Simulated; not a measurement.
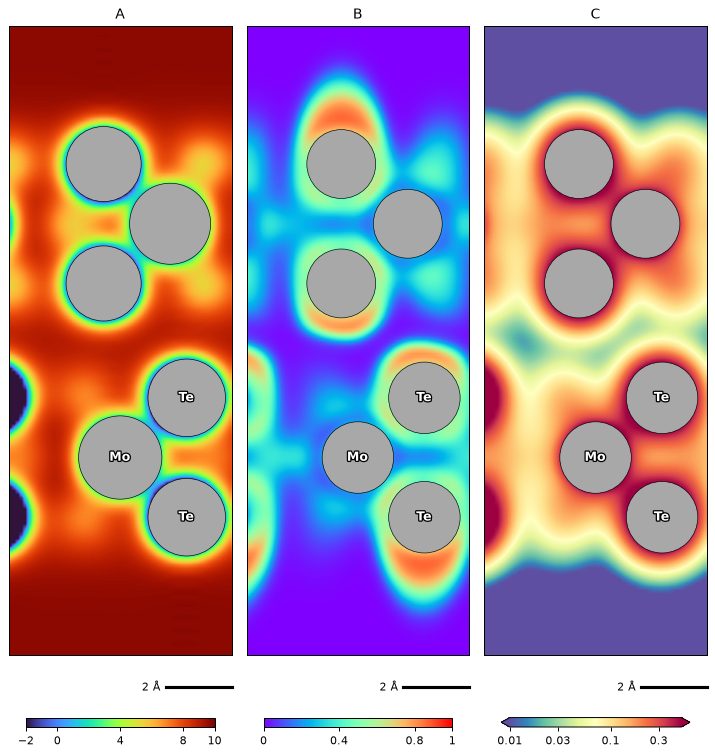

Te₂Mo (slab): 3 fields on the (110) plane of the calculation cell, a cut from vacuum to vacuum, with unlabelled colour scales. Grey discs cover the atomic cores.

A point of a scan over the structure, not its minimum; computed without spin polarisation; PAW files of the earlier set (soft_1).

Theory: DFT PBE+D3(BJ), scalar-relativistic, plane waves, PAW.

Input

```
crystal:
  lattice:
    - [3.5045967839, 0.0, 0.0]
    - [-1.7522983919, 3.0350698449, 0.0]
    - [0.0, 0.0, 24.7664281984]
  atoms:
    - { symbol: Mo, position: [0.0, 0.0, 0.2550471549] }
    - { symbol: Te, position: [0.3333333333, 0.6666666667, 0.3283967326] }
    - { symbol: Te, position: [0.3333333333, 0.6666666667, 0.1816975772] }
    - { symbol: Mo, position: [1.1666666667, 1.6666666667, 0.5422591034] }
    - { symbol: Te, position: [0.8333333333, 1.0, 0.6156086811] }
    - { symbol: Te, position: [0.8333333333, 1.0, 0.4689095257] }
basis:
  ecutwfc: 420
kpoints:
  mp_grid: { grid: [9, 9, 1] }
hamiltonian:
  xc: pbe
  pseudopotentials: { kind: paw, paw: { folder: soft_1 } }
  dispersion: d3bj
scf:
  occupations: { method: gaussian, width: 0.05 }
output:
  forces: true
  eigenvalues: true
  write_density: true
  write_potential: true
  elf: true
  volumetric_format: npy
efield:
  axis: 3
  dipole_correction: true
  ramp_width: 0.04
```

Launched as:

```sh
dft run input.yaml --threads 1 --pin off --max-ram 3072MiB --backend cpu --events-out ev --progress --plain --runs-dir out
```

Which field does each panel show? The fields are: electron localisation function, electrostatic potential energy of an electron and valence pseudo-density.

Panel A: electrostatic potential energy of an electron (low next to the atoms, rising into the space between them). Panel B: electron localisation function. Panel C: valence pseudo-density. From the grid: Te–Mo (2.72 Å): ρ is about 0.45 e/Å³ halfway; the ELF is about 0.55 at the midpoint.

Run time: a run of the PBE+D3(BJ) single point behind this (6 atoms in its input) needed 1.8 min (wall time) on one thread of Arm Neoverse V1, with a peak memory of 0.68 GiB. The host was shared, and the program was a development build.
